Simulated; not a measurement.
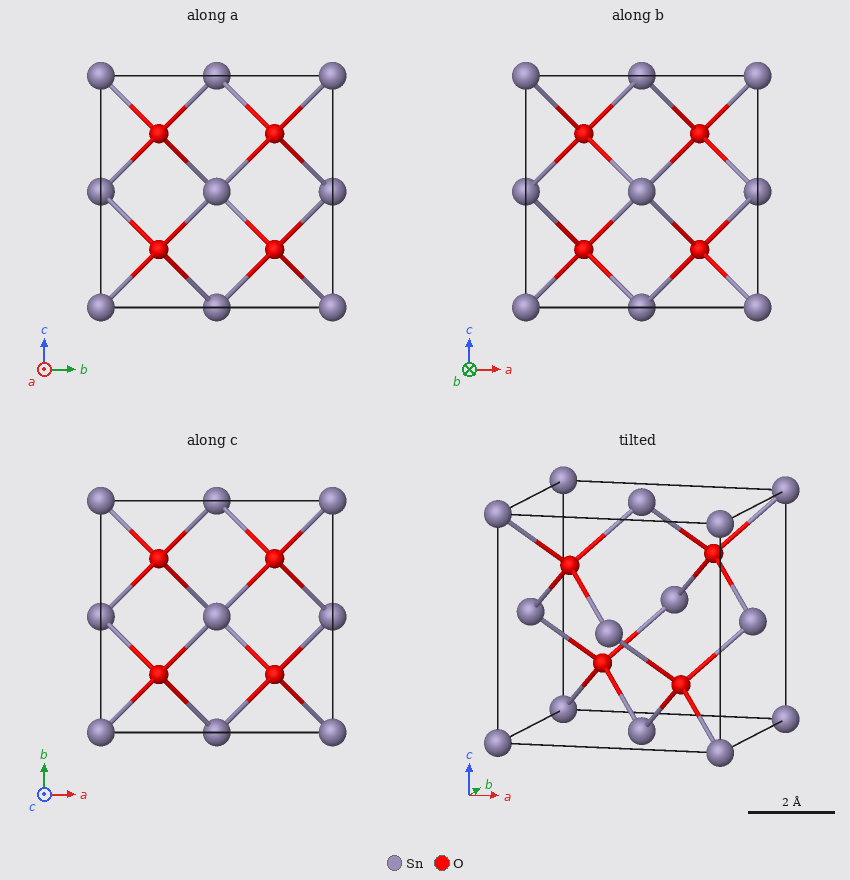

A ball-and-stick rendering, viewed along the a axis, along the b axis, along the c axis and slightly off an axis. The parallelepiped is the conventional unit cell.

Lattice parameters: a = 5.416 Å, b = 5.416 Å, c = 5.416 Å, α = 90.00°, β = 90.00°, γ = 90.00°. Put a along x and b in the xy plane.

> From the views, write a POSCAR file.

```
Sn O
1.0
     5.416    0.000    0.000
     0.000    5.416    0.000
     0.000    0.000    5.416
Sn O
4 4
Direct
  0.0000 0.0000 0.0000
  0.0000 0.5000 0.5000
  0.5000 0.0000 0.5000
  0.5000 0.5000 0.0000
  0.2500 0.2500 0.7500
  0.2500 0.7500 0.2500
  0.7500 0.2500 0.2500
  0.7500 0.7500 0.7500
```

Source of the structure: a structure type filled with these elements by a generator (whether the compound takes this form wasn't checked). Earlier steps of the study may have refined or changed the cell and positions. The program was used for an electronic-structure calculation on it.

Time and hardware: the HSE06 single point behind this (2 atoms in its input) needed 38 s of wall time on 4 threads (processor not recorded). The command was `dft run input.yaml --threads 4 --pin off --max-ram 3686MiB --backend cpu --events-out ev --progress --plain --runs-dir out`. The program was a development build.
